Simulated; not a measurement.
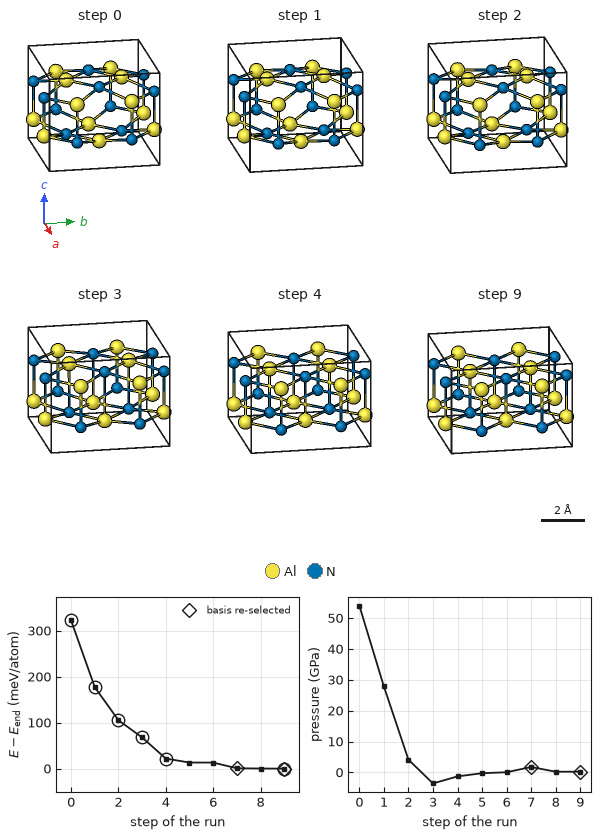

Frames of a relaxation of a crystal of AlN (a generated structure, set up in P4_2/nmc) (coarse preliminary run), marked on the history of the run. Style: ball-and-stick. Shown: the cell of the calculation, from a free direction.

Theory: DFT PBE, scalar-relativistic, plane waves, PAW. Settings: plane-wave cutoff 420 eV; k-point mesh 4 × 4 × 4; occupations gaussian; smearing width 0.1 eV; no spin polarisation; cell and atoms relaxed; force threshold 0.04 eV/Å; at most 70 steps.

Describe the path.

Answer. After 7 accepted moves (9 points after the start) the energy has fallen by 322 meV per atom. Largest force component: 1.6 eV/Å at the start, 0.0066 eV/Å at the end. The pressure goes from 54.03 to 0.22 GPa. The SCF was repeated twice at an unchanged geometry on a basis and grid sized afresh for the cell, which shifted the energy by 12.4 meV per atom at most. The largest moves relative to the cell, 0.17 Å, are those of Al and N atoms. Largest moves by element: Al 0.17 Å, N 0.17 Å. The drawn cell changes as follows: a = b 5.247 → 5.753 Å (+9.7 %), c 4.516 → 4.071 Å (−9.8 %); the volume changes by +8.4 %. Among the contacts that change: Al–N 2.644 → 2.036 Å, Al–N 1.870 → 2.034 Å. New near contacts form: Al–N (2.64 → 2.04 Å). Bond angles that change, for instance: N–Al–N 101.8° → 90.0°, Al–N–Al 101.8° → 90.0°, N–Al–N 168.2° → 180.0°. The space group (tolerance 0.01 Å) goes from P4_2/nmc (No. 137) to Fm-3m (No. 225). Energy changes below include the shifts from bases selected anew. From step 0 to 1: N atoms move most (0.03 Å), volume +6.6 %, energy −145 meV per atom. From step 1 to 2: N atoms move most (0.03 Å), volume +6.7 %, energy −71.9 meV per atom. From step 2 to 3: Al atoms move most (0.07 Å), volume −0.8 %, energy −37.4 meV per atom. From step 3 to 4: Al atoms move most (0.07 Å), volume −3.5 %, energy −45.9 meV per atom. From step 4 to 9: Al atoms move most (0.04 Å), volume −0.4 %, energy −21.9 meV per atom.

The PBE cell relaxation behind this (16 atoms in its input) needed 88 s of wall time on one thread of Arm Neoverse V1, with a peak memory of 0.41 GiB. Launch command: `dft run input.yaml --threads 1 --pin off --max-ram 2560MiB --backend cpu --events-out ev --progress --plain --runs-dir out`. The host was shared with other jobs. The program was a development build.
